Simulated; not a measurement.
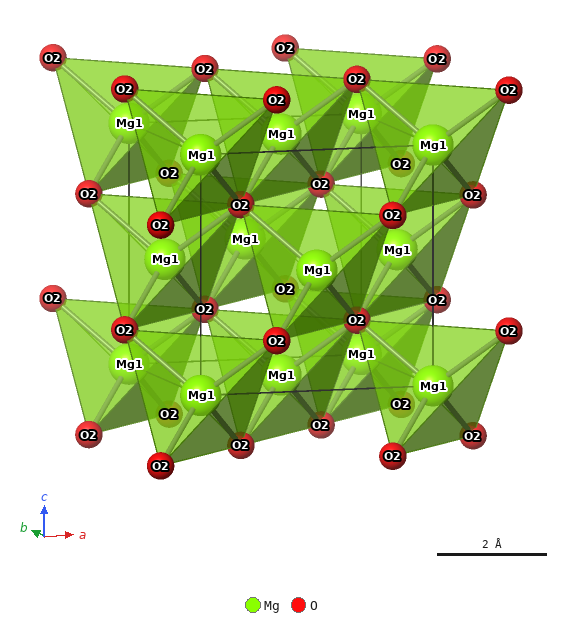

**Figure 1.** The structure (polyhedral view of the cell 4 times as large as that of the calculation, set on its symmetry axes, seen slightly off an axis; polyhedra are completed across the faces of the cell; atoms are numbered from 1 in the order of the input).

# MgO: a changed input and its effect

System: MgO (F-43m, 2 atoms in the cell).
Method of run A: DFT PBE, scalar-relativistic, plane waves, PAW, no spin polarisation.

The structure was made by a generator, so it may or may not be a known phase. Text and figures count atoms from 1; the logs count them from 0 in places.

**The input, run A**
```yaml
crystal:
  lattice:
    - [0.0, 2.2348422785, 2.2348422785]
    - [2.2348422785, 0.0, 2.2348422785]
    - [2.2348422785, 2.2348422785, 0.0]
  atoms:
    - { symbol: Mg, position: [0.0, 0.0, 0.0] }
    - { symbol: O, position: [0.25, 0.25, 0.25] }
basis:
  ecutwfc: 420
kpoints:
  mp_grid: { grid: [8, 8, 8] }
hamiltonian:
  xc: pbe
scf:
  occupations: { method: gaussian, width: 0.02 }
output:
  forces: true
  stress: true
  eigenvalues: true
  write_density: true
  write_potential: true
  elf: true
  volumetric_format: npy
```

Launched with:
```bash
dft run input.yaml --threads 1 --pin off --max-ram 2048MiB --backend cpu --events-out ev --progress --plain --runs-dir out
```

Hardware: 1 thread of Arm Neoverse V1, 24 GiB of memory available, shared host.

**Output, shortened to warnings, some set-up lines, iterations and results (run A)**
```
Basis set: ecut = 420 eV, 411 PW (Γ), exchange–correlation on 48×48×48 points (8 copies of the dense FFT grid, shifted against one another)
Symmetry: 24 space group operations
k-points: 29 of 512 (time reversal used)
Initial density: superposition of atomic densities (neutral atoms: chi_scale 0, normalization atom), corrected by the library's trained network
[...]
SCF iter   1: F=—  HF=-2493.854160 eV  |F-HF|=—  |Δ(HF+E_count)|=         —  Δρ=1.45e-3  dr2=4.10e-4  ethr=1.77e-3  ⟨swp⟩=6.1  Hψ=2119  notcnv=0
SCF iter   2: F=—  HF=-2493.854560 eV  |F-HF|=—  |Δ(HF+E_count)|=   3.99e-4  Δρ=6.02e-4  dr2=7.12e-5  ethr=2.56e-6  ⟨swp⟩=2.6  Hψ=896  notcnv=0
SCF iter   3: F=—  HF=-2493.854583 eV  |F-HF|=—  |Δ(HF+E_count)|=   2.37e-5  Δρ=1.55e-4  dr2=2.68e-6  ethr=4.45e-7  ⟨swp⟩=3.0  Hψ=694  notcnv=0
SCF iter   4: F=—  HF=-2493.854583 eV  |F-HF|=—  |Δ(HF+E_count)|=  8.12e-10  Δρ=4.58e-5  dr2=2.45e-7  ethr=1.68e-8  ⟨swp⟩=2.0  Hψ=516  notcnv=0
SCF iter   5: F=-2493.854584 eV  HF=-2493.854584 eV  |F-HF|=3.17e-9  |Δ(HF+E_count)|=   3.38e-7  Δρ=4.05e-6  dr2=1.24e-9  ethr=1.53e-9  ⟨swp⟩=2.0  Hψ=552  notcnv=0
SCF iter   6: F=-2493.854584 eV  HF=-2493.854584 eV  |F-HF|=1.09e-11  |Δ(HF+E_count)|=   2.50e-9  Δρ=3.27e-7  dr2=2.13e-11  ethr=7.76e-12  ⟨swp⟩=4.6  Hψ=1648  notcnv=0
SCF 1 converged in 6 iterations: F = -2493.854584 eV  dr2 = 2.13e-11
SCF converged after 6 iterations
Free energy (F): -2493.854584 eV
Harris-Foulkes:  -2493.854584 eV  (|F-HF|=1.09e-11)
Internal energy: -2493.854584 eV  (E = F + TS)
E sigma→0 (E₀):  -2493.854584 eV
Fermi energy:    7.280224 eV
--- Per-component energies (eV) ---
  E_band       = -324.057592
  E_kinetic    = 255.930258
  E_local      = -1830.537516  (includes V_loc(G=0)·N_el)
  E_nonlocal   = 143.232789
  E_hartree    = 651.685867
  E_xc         = -105.091411
  E_vxc        = -134.612415  (∫ρ·V_xc dr)
  E_paw        = -449.656971  (= ΣΔE_a)
  E_vpaw       = -61.444818  (= ΣTr[D̂ρ^β])
  E_aug_tail   = 0.002482  (compensation charges beyond the density's cutoff)
  E_ewald      = -1159.420082
  E_smearing   = -0.000000  (= −TS)
  E_closure    = -0.000000  (closes the sum)
  Σ components = -2493.854584   (vs F -2493.854584, Δ=0.00e0)
--- Forces (eV/Å), atoms counted from 1 ---
  atom   1  Mg     0.00000000    -0.00000000     0.00000000
  atom   2  O     -0.00000000     0.00000000    -0.00000000
  max |Σ_I F_I| component: 2.96e-16 eV/Å
--- Stress (GPa, compression-positive) ---
       13.027457       0.000000      -0.000000
        0.000000      13.027457       0.000000
       -0.000000       0.000000      13.027457
  P = ⅓ Tr σ = 13.0275 GPa (130.275 kbar)
```

The input of run B differs as follows (lines with − go, lines with + come):
```diff
-  ecutwfc: 420
+  ecutwfc: "51.4 Ry"
-  write_density: true
-  write_potential: true
-  elf: true
-  volumetric_format: npy
```

What does this change do to the results?

The free energy of run B is 3.1 meV per atom lower, which measures how much it depends on this numerical setting. More plane waves can only lower the energy of a fixed Hamiltonian, so the higher cutoff gives the lower value. The number of SCF iterations is the same. The plane waves at Γ go from 411 to 941.

**Output, shortened to warnings, some set-up lines, iterations and results (run B)**
```
Basis set: ecut = 699.3326265218916 eV, 941 PW (Γ), exchange–correlation on 60×60×60 points (8 copies of the dense FFT grid, shifted against one another)
Symmetry: 24 space group operations
k-points: 29 of 512 (time reversal used)
Initial density: superposition of atomic densities (neutral atoms: chi_scale 0, normalization atom), corrected by the library's trained network
[...]
SCF iter   1: F=—  HF=-2493.860539 eV  |F-HF|=—  |Δ(HF+E_count)|=         —  Δρ=1.42e-3  dr2=3.77e-4  ethr=1.77e-3  ⟨swp⟩=6.1  Hψ=2152  notcnv=0
SCF iter   2: F=—  HF=-2493.860801 eV  |F-HF|=—  |Δ(HF+E_count)|=   2.62e-4  Δρ=6.51e-4  dr2=7.18e-5  ethr=2.35e-6  ⟨swp⟩=2.9  Hψ=943  notcnv=0
SCF iter   3: F=—  HF=-2493.860748 eV  |F-HF|=—  |Δ(HF+E_count)|=   5.30e-5  Δρ=1.77e-4  dr2=3.35e-6  ethr=4.49e-7  ⟨swp⟩=2.1  Hψ=670  notcnv=0
SCF iter   4: F=—  HF=-2493.860746 eV  |F-HF|=—  |Δ(HF+E_count)|=   1.72e-6  Δρ=5.12e-5  dr2=2.61e-7  ethr=2.09e-8  ⟨swp⟩=2.0  Hψ=514  notcnv=0
SCF iter   5: F=-2493.860746 eV  HF=-2493.860746 eV  |F-HF|=3.40e-9  |Δ(HF+E_count)|=   1.30e-7  Δρ=5.35e-6  dr2=2.49e-9  ethr=1.63e-9  ⟨swp⟩=2.0  Hψ=564  notcnv=0
SCF iter   6: F=-2493.860746 eV  HF=-2493.860746 eV  |F-HF|=4.46e-11  |Δ(HF+E_count)|=   1.70e-9  Δρ=5.46e-7  dr2=2.41e-11  ethr=1.56e-11  ⟨swp⟩=1.7  Hψ=1065  notcnv=0
SCF 1 converged in 6 iterations: F = -2493.860746 eV  dr2 = 2.41e-11
SCF converged after 6 iterations
Free energy (F): -2493.860746 eV
Harris-Foulkes:  -2493.860746 eV  (|F-HF|=4.46e-11)
Internal energy: -2493.860746 eV  (E = F + TS)
E sigma→0 (E₀):  -2493.860746 eV
Fermi energy:    7.280029 eV
--- Per-component energies (eV) ---
  E_band       = -324.056271
  E_kinetic    = 255.822041
  E_local      = -1830.560781  (includes V_loc(G=0)·N_el)
  E_nonlocal   = 143.358359
  E_hartree    = 651.708035
  E_xc         = -105.060357
  E_vxc        = -134.572490  (∫ρ·V_xc dr)
  E_paw        = -449.708192  (= ΣΔE_a)
  E_vpaw       = -61.519861  (= ΣTr[D̂ρ^β])
  E_aug_tail   = 0.000230  (compensation charges beyond the density's cutoff)
  E_ewald      = -1159.420082
  E_smearing   = -0.000000  (= −TS)
  E_closure    = 0.000000  (closes the sum)
  Σ components = -2493.860746   (vs F -2493.860746, Δ=0.00e0)
--- Forces (eV/Å), atoms counted from 1 ---
  atom   1  Mg     0.00000000     0.00000000     0.00000000
  atom   2  O     -0.00000000     0.00000000     0.00000000
  max |Σ_I F_I| component: 2.17e-16 eV/Å
--- Stress (GPa, compression-positive) ---
       13.003005       0.000000      -0.000000
       -0.000000      13.003005       0.000000
       -0.000000       0.000000      13.003005
  P = ⅓ Tr σ = 13.0030 GPa (130.030 kbar)
```

**The two runs side by side**

| quantity | run A | run B |
| --- | --- | --- |
| outcome | converged | converged |
| free energy per atom (eV) | −1246.9273 | −1246.9304 |
| gap on the mesh (eV) | 4.02 | 4.02 |
| pressure (GPa) | 13.03 | 13.00 |
| largest force (eV/Å) | 0.000 | 0.000 |
| SCF iterations | 6 | 6 |
| irreducible k-points | 29 | 29 |
| plane waves at Γ | 411 | 941 |
| wall time (shared host) | 1.3 s | 1.5 s |

For both runs: The cell is under a pressure of 13.0 GPa at this level, so it is not at its equilibrium volume.
